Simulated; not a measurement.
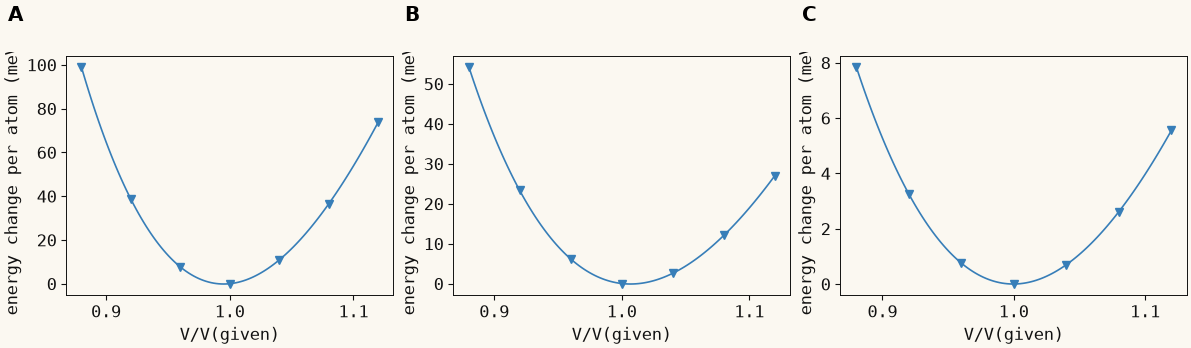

Each panel shows the energy change per atom against V/V(given) for one of these solids: Co, Fd-3m (No. 227), 15.2 Å³/atom; In, Pm-3m (No. 221), 30.6 Å³/atom; Na, Fd-3m (No. 227), 58.2 Å³/atom.

Method: plane-wave DFT, scalar-relativistic PAW made under PBE with cores redone for the functional, no dispersion; the given relaxed cell is scaled uniformly, energy at zero smearing counts from the unscaled cell, pressure at the given Fermi-Dirac smearing is positive in compression. Level: revPBE, no spin polarisation.

Which panel belongs to which solid?

Answer. A is Co (energy change per atom from 0.00 meV to 99.18 meV, V0 15.17 Å³/atom, B0 124 GPa); B is In (energy change per atom from 0.00 meV to 54.29 meV, V0 30.76 Å³/atom, B0 27.5 GPa); C is Na (energy change per atom from 0.00 meV to 7.86 meV, V0 58.19 Å³/atom, B0 2.5 GPa).

For Co, limits of the calculation: held non-magnetic: a magnetic state may lie lower.

Run times: 21 timed runs behind this (revPBE equation of state) took 0.63 to 1.3 s of wall time each (median 0.85 s), on 2 threads of various Arm Neoverse and Intel Xeon processors. The hosts were shared with other jobs. The program was a development build.
